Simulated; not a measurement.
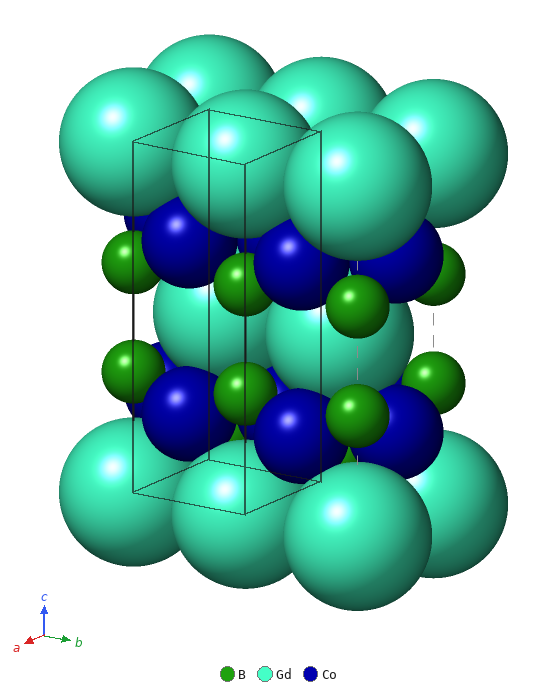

Shown here is a space-filling view of the crystal, taken from a general direction. Shown are 1×2×1 repeats of the drawn cell (a repeat of the simulation cell), one of them outlined in solid lines.

GdCo$_{2}$B$_{2}$, a = 3.56 Å, b = 3.56 Å, c = 9.62 Å, α = 90.00°, β = 90.00°, γ = 90.00°.

All computed values are from DFT PBE+U, scalar-relativistic, plane waves, PAW. Settings: a basis cut at 420 eV, k-points about 0.25 Å⁻¹ apart, Gaussian smearing of 0.05 eV, U_eff = 6.00 eV on Gd f, collinear spins. The state is ferromagnetic, in a cell of 5 atoms.

What is the band gap, if any?

No gap: in this calculation bands cross the Fermi level.

What is the computed pressure?

The computed pressure is 0.1 GPa, close to zero. The stress isn't hydrostatic: its largest component is 0.7 GPa in size.

Starting structure: a structure type known for this compound. The cell was then strained or its atoms displaced on purpose. It went into a calculation with the program.

Timing: the PBE+U single point behind this (5 atoms in its input) took 36 s of wall time on 4 threads of Arm Neoverse V2, with a peak memory of 1 GiB. The host was shared with other jobs. The program was a development build.
